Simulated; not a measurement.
ThTe (space group P4_2/mmc, No. 131): the geometry relaxed at fixed volume with DFT PBEsol, scalar-relativistic, plane waves, PAW; the starting structure was generated, so it need not be a known form of this composition.

```
CELL_PARAMETERS angstrom
3.86614 0.00000 0.00000
0.00000 3.86614 0.00000
0.00000 0.00000 9.77238
ATOMIC_POSITIONS crystal
Th 0.00000 0.50000 0.00000
Th 0.50000 0.00000 0.50000
Te 0.00000 0.00000 0.25000
Te 0.00000 0.00000 0.75000
```

Bonds are taken as Te–Th below 3.5 Å; no other contact counts. Simplification: prune 0- and 1-connected atoms, fold 2-connected ones into links.

What net does this leave?

The result is a binodal (4,4)-connected, three-periodic net: Te is a 4-connected node; Th is a 4-connected node, in the ratio 1:1. It is the pts net, known from cooperite, PtS. It is a single net, without interpenetration.

```json
{"node": "Te", "links": "4", "point symbol": "4^2.8^4", "coordination sequence": "4 10 24 42"}
{"node": "Th", "links": "4", "point symbol": "4^2.8^4", "coordination sequence": "4 10 24 42"}
```

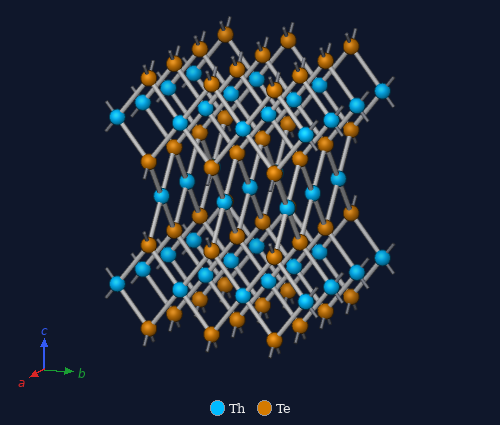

Nodes are coloured by element. Short stubs are edges that leave the cut-out.

Time and hardware: the PBEsol fixed-volume relaxation behind this (4 atoms in its input) took 13 s on 4 threads (processor not recorded). The program was a development build.
